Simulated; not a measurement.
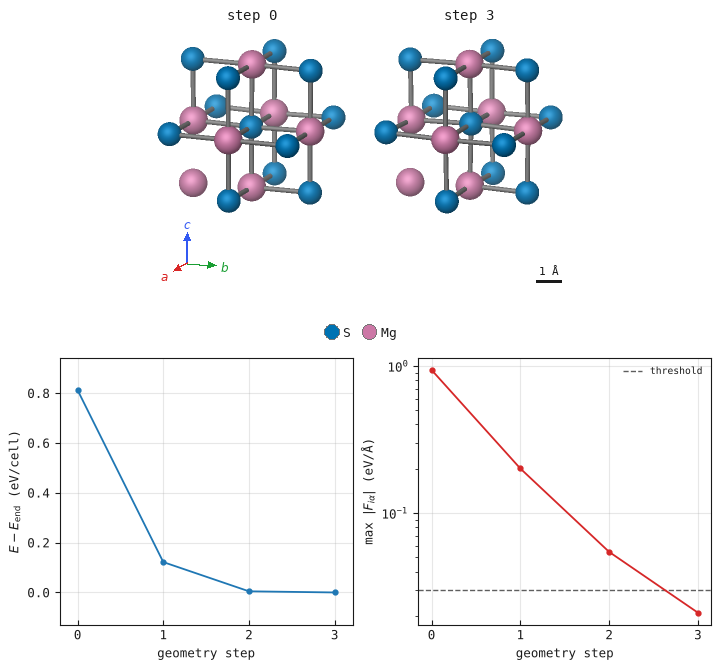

First and last geometry of a relaxation of a defect cell of composition S31Mg33 (cell charge −2), with the history of the run. A ball-and-stick model of the atoms within 4.2 Å of the atom that moves most (axes of the cell of the calculation (origin shifted)), seen slightly off an axis.

The calculation used DFT, PBEsol, PAW, plane waves. (plane-wave cutoff 420 eV; k-point mesh 1 × 1 × 1; mesh shifted by (0.25, 0.25, 0.25); collinear spin; atoms relaxed in a fixed cell; force threshold 0.03 eV/Å; at most 80 steps)

### Did the run converge, and what did it change?

It converged. Over 3 geometry steps the energy falls by 0.812 eV per cell of the calculation. Largest force component: 0.94 eV/Å at the start, 0.021 eV/Å at the end. The atom that moves furthest is an S atom (0.18 Å roughly along [0 1 1]). Largest moves by element: S 0.18 Å, Mg 0.16 Å. The cell doesn't change. Near-neighbour distances that change, for instance: Mg–S 2.548 → 2.695 Å, Mg–S 2.640 → 2.517 Å, Mg–S 2.574 → 2.695 Å, Mg–Mg 2.585 → 2.673 Å. Among the angles between lasting bonds that change: Mg–S–Mg 179.6° → 172.9°, Mg–S–Mg 91.5° → 86.3°, Mg–S–Mg 88.5° → 93.4°.

```json
{"step": "0", "E − E(0), meV/atom": "0.00", "largest force component, eV/Å": "0.9395"}
{"step": "1", "E − E(0), meV/atom": "-10.78", "largest force component, eV/Å": "0.2007"}
{"step": "2", "E − E(0), meV/atom": "-12.62", "largest force component, eV/Å": "0.0544"}
{"step": "3", "E − E(0), meV/atom": "-12.69", "largest force component, eV/Å": "0.0210"}
```

Limits of the set-up: the cell is charged, on a uniform background, and energies carry no finite-size correction.

Time and hardware: the PBEsol relaxation behind this (64 atoms in its input) took 4.4 s on one NVIDIA GB200 GPU, with 8 threads of Arm Neoverse V2. The command was `dft run in.yaml --threads 8 --pin off --max-ram 118750MiB --runs-dir r --events-out ev --progress --plain --backend cuda --devices 0, --max-vram 170GiB`. The host was shared, so the time is rough. The program was a development build.
